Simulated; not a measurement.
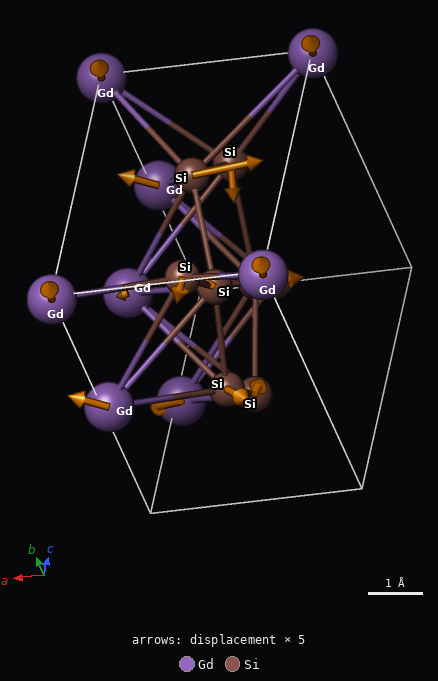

This is a relaxation of a crystal of GdSi$_{2}$ (built on the AlB2 type) (coarse preliminary run). The starting structure is drawn; orange arrows show the displacements (the part carried along by the change of the cell is left out), 5 times their true length.

Style: ball-and-stick. Shown: the cell of the calculation, reduced to other axes, from a free direction. Lengths and directions refer to the drawn axes.

Case: atoms moved at random (sigma 0.1 Å), then relaxed.

Level of theory: DFT PBE+U, scalar-relativistic, plane waves, PAW. Settings: plane-wave cutoff 420 eV; k-point mesh 3 × 3 × 5; occupations gaussian; smearing width 0.05 eV; U Gd 6.0 eV; collinear spin; cell and atoms relaxed; force threshold 0.02 eV/Å; at most 80 steps.

Question: Describe the change and its energy.

Answer: A Si atom moves most relative to the cell: 0.27 Å roughly along −a. By element the largest moves are Si 0.27 Å, Gd 0.22 Å. The drawn cell changes at constant volume: a 4.033 → 4.086 Å (+1.3 %), b 8.207 → 8.158 Å (−0.6 %), c 8.207 → 8.153 Å (−0.6 %). Some distances before and after: Gd–Si 3.488 → 3.119 Å, Gd–Si 2.874 → 3.119 Å, Gd–Si 2.903 → 3.115 Å, Gd–Si 3.322 → 3.120 Å. The space group (tolerance 0.01 Å) goes from P1 (No. 1) to P6/mmm (No. 191). The energy falls by 1.020 eV per cell of the calculation in 3 accepted moves (4 points after the start). Largest force component: 1.8 eV/Å at the start, 0.0025 eV/Å at the end. The pressure goes from 2.01 to 0.03 GPa. The SCF was repeated once at an unchanged geometry on a basis and grid sized afresh for the cell, which shifted the energy by 0.2 meV per cell of the calculation at most. The run took 5.7 min on 2 threads of Arm Neoverse V2 (shared host), peak memory 1.1 GiB.
